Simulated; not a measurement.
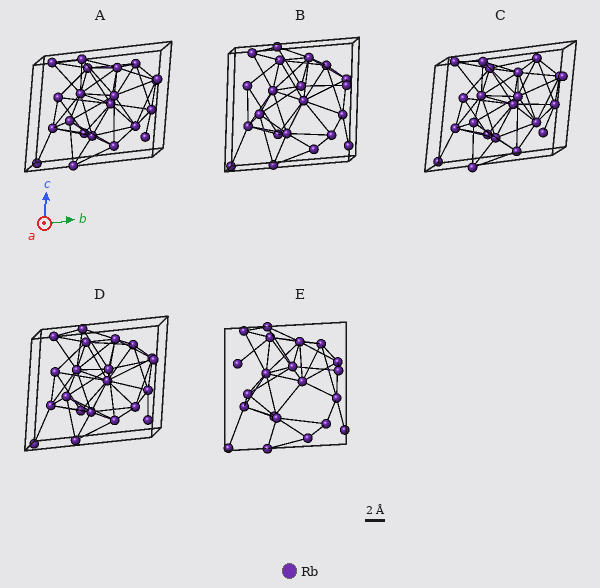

5 geometries from one relaxation of an amorphous cell of composition Rb (coarse preliminary run), in shuffled order. Style: ball-and-stick. Shown: the cell of the calculation, reduced to other axes, along the a axis. Lengths and directions refer to the drawn axes.

Case: the last frame of the dynamics.

The calculation used DFT PBE, scalar-relativistic, plane waves, PAW. (plane-wave cutoff 420 eV; k-point mesh 1 × 1 × 1; occupations gaussian; smearing width 0.1 eV; mesh shifted by (0.25, 0.25, 0.25); no spin polarisation; cell and atoms relaxed; force threshold 0.04 eV/Å; at most 70 steps)

Order the frames from highest to lowest energy.

E, B, D, A, C. They are steps 0, 4, 8, 12, 17, at +2.401 eV per cell of the calculation, +0.937 eV per cell of the calculation, +0.449 eV per cell of the calculation, +0.188 eV per cell of the calculation relative to the last. After 16 accepted moves (17 points after the start) the energy has fallen by 2.401 eV per cell of the calculation. Largest force component: 0.29 eV/Å at the start, 0.035 eV/Å at the end. The pressure goes from 0.11 to 0.00 GPa. At 1 point the geometry stayed and the basis and grid were re-selected for the new cell (energy shift of 0.6 meV per cell of the calculation at most each time). The largest move relative to the cell is that of a Rb atom, 1.92 Å along [1 2 −1]. The volume changes by −7.9 %, with a 12.368 → 13.051 Å (+5.5 %), b 12.830 → 13.723 Å (+7.0 %), c 12.846 → 11.265 Å (−12.3 %), α 86.8° → 76.3°, β 89.5° → 80.1°, γ 87.2° → 74.1°. Among the contacts that change: Rb–Rb 8.730 → 5.065 Å, Rb–Rb 9.137 → 5.616 Å, Rb–Rb 4.856 → 7.711 Å, Rb–Rb 7.746 → 5.194 Å. Bond angles that change, for instance: Rb–Rb–Rb 108.0° → 65.9°, Rb–Rb–Rb 140.3° → 99.2°, Rb–Rb–Rb 70.7° → 110.8°.

Limits of the set-up: the k-point mesh may be coarse for a cell with partly filled bands.

Time and hardware: the PBE cell relaxation behind this (20 atoms in its input) took 11 min of wall time on 2 threads of Arm Neoverse N1, with a peak memory of 1.7 GiB. The command was `dft run input.yaml --threads 2 --pin off --max-ram 5120MiB --backend cpu --events-out ev --progress --plain --runs-dir out`. The host was shared, and the program was a development build.
